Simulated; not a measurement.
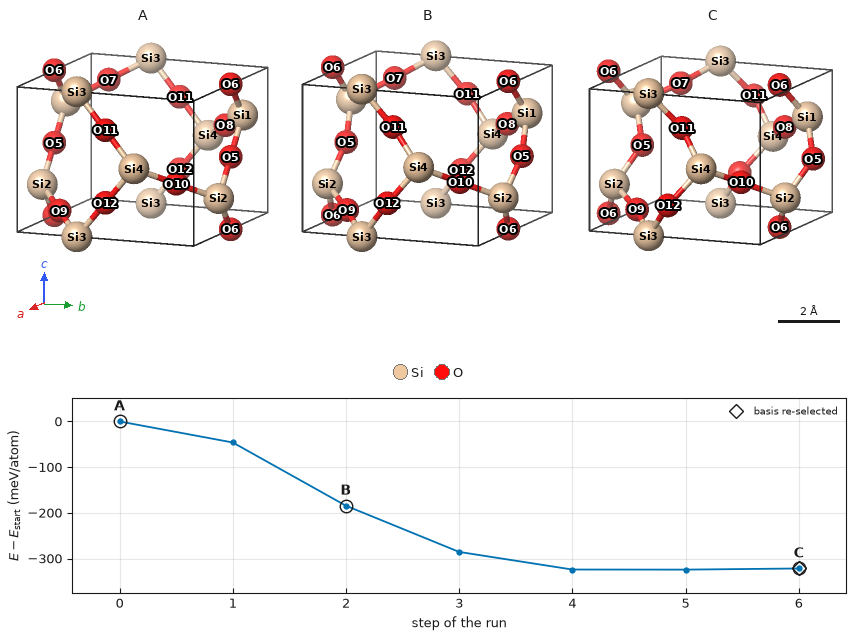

Frames of a relaxation of a crystal of SiO2 (a generated structure, set up in P4_122) (coarse preliminary run), marked on the history of the run. A ball-and-stick model of the cell of the calculation, seen slightly off an axis.

Computed with DFT PBE, scalar-relativistic, plane waves, PAW.

Input file:
```yaml
crystal:
  lattice:
    - [6.2995081, 0.0, 0.0]
    - [0.0, 6.2995081, 0.0]
    - [0.0, 0.0, 4.86345477]
  atoms:
    - { symbol: Si, position: [0.33848652, 0.0, 0.75] }
    - { symbol: Si, position: [0.66151348, 0.0, 0.25] }
    - { symbol: Si, position: [0.0, 0.33848652, 0.0] }
    - { symbol: Si, position: [0.0, 0.66151348, 0.5] }
    - { symbol: O, position: [0.5, 0.0, 0.5] }
    - { symbol: O, position: [0.5, 0.0, 0.0] }
    - { symbol: O, position: [0.16924326, 0.16924326, 0.875] }
    - { symbol: O, position: [0.16924326, 0.83075674, 0.625] }
    - { symbol: O, position: [0.83075674, 0.16924326, 0.125] }
    - { symbol: O, position: [0.83075674, 0.83075674, 0.375] }
    - { symbol: O, position: [0.0, 0.5, 0.75] }
    - { symbol: O, position: [0.0, 0.5, 0.25] }
basis:
  ecutwfc: 420
kpoints:
  mp_grid: { grid: [4, 4, 4] }
hamiltonian:
  xc: pbe
scf:
  occupations: { method: gaussian, width: 0.1 }
  lower_state_search: "off"
output:
  forces: true
  stress: true
  eigenvalues: true
relax:
  adjacent_minimum: "off"
  f_tol: 0.04
  max_steps: 70
  cell: { stress_tol: 0.4 }
```

Launched with:
```bash
dft run input.yaml --threads 1 --pin off --max-ram 2560MiB --backend cpu --events-out ev --progress --plain --runs-dir out
```

Question: What happens along the run?

Answer: The largest moves relative to the cell, 0.60 Å, are those of O5, O6, O11 and O12. O6 goes along −b. Largest moves by element: O 0.60 Å, Si 0.05 Å. Cell: a = b 6.300 → 6.103 Å (−3.1 %), c 4.863 → 4.765 Å (−2.0 %). Volume −8.0 %. Among the contacts that change: Si1–O5 1.585 → 1.631 Å, Si1–O7 1.626 → 1.621 Å. Bond angles that change, for instance: Si1–O6–Si2 180.0° → 136.8°, O5–Si2–O9 135.0° → 108.7°, Si1–O7–Si3 180.0° → 165.9°. The space group stays P4_122 (No. 91). After 5 accepted moves (6 points after the start) the energy has fallen by 322 meV per atom. Largest force component: 2 eV/Å at the start, 0.017 eV/Å at the end. Pressure: 7.14 GPa at the start and −0.20 GPa at the end. The SCF was repeated once at an unchanged geometry on a basis and grid sized afresh for the cell, which shifted the energy by 2.5 meV per atom at most. Energy changes below include the shifts from bases selected anew. From step 0 to 2: O atoms move most (0.24 Å), volume +0.8 %, energy −184 meV per atom. From step 2 to 6: O atoms move most (0.37 Å), volume −8.8 %, energy −137 meV per atom.

The PBE cell relaxation behind this (12 atoms in its input) took 1.9 min (wall time) on one thread of Arm Neoverse V1, with a peak memory of 0.42 GiB. The host was shared, so the time is rough. The program was a development build.
